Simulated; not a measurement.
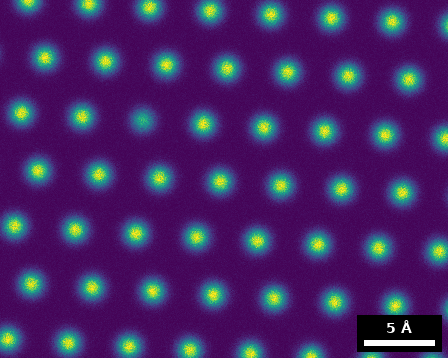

Z-contrast image of Rb (P6_3/mmc, No. 194) along [100]. Simulated incoherent Z contrast: every atom adds Z^1.7 spread by a probe of 1.30 Å full width; channelling and multiple scattering are left out. Shot noise was added.

The sample is 3 repeats (15.2 Å) thick. One point defect was put into the perfect crystal, without relaxing the atoms around it. Brightness is counted from the darkest point of the image. Host structure: a calculation's starting geometry; the starting structure was generated, so it need not be a known form of this composition.

Question: Where is the defect (in Å from the left and the top edge), and what does its contrast suggest?

Answer: At about 10 Å from the left and 9 Å from the top. The column is dimmer, which points to a vacancy or a lighter atom. The column holds 3 atoms (Rb) through the sample, and one Rb atom is missing, so its peak drops to about 65 % of that of its equals.

The PBE single point behind this (2 atoms in its input) took 32 s of wall time on 2 threads (processor not recorded). The program was a development build.
